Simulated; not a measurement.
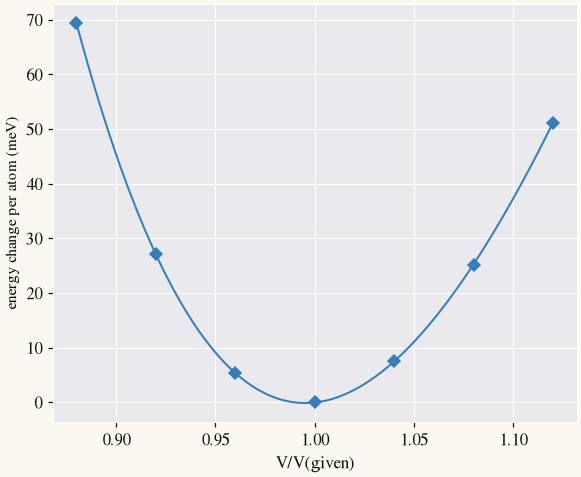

The plot gives the computed energy change per atom against V/V(given).

Calculation: plane-wave DFT, scalar-relativistic PAW made under PBE with cores redone for the functional, no dispersion; the given relaxed cell is scaled uniformly, energy at zero smearing counts from the unscaled cell, pressure at the given Fermi-Dirac smearing is positive in compression. Level: LDA, no spin polarisation.

For which of these solids was it computed?
A. K, Im-3m (No. 229), 64.3 Å³/atom
B. Si, P6_3/mmc (No. 194), 13.8 Å³/atom
C. Zr, P6_3/mmc (No. 194), 21.7 Å³/atom

Answer. B, Si: energy change per atom from 0.00 meV to 69.35 meV, V0 13.77 Å³/atom, B0 95.2 GPa. The others give: Zr, energy change per atom from 0 meV to 115 meV, V0 21.72 Å³/atom, B0 101 GPa; K, energy change per atom from 0.00 meV to 14.94 meV, V0 64.11 Å³/atom, B0 4.48 GPa.

Timing: 21 timed runs behind this took 0.47 to 5.6 s of wall time each (median 1.1 s), on 2 to 4 threads (processor not recorded). The program was a development build.
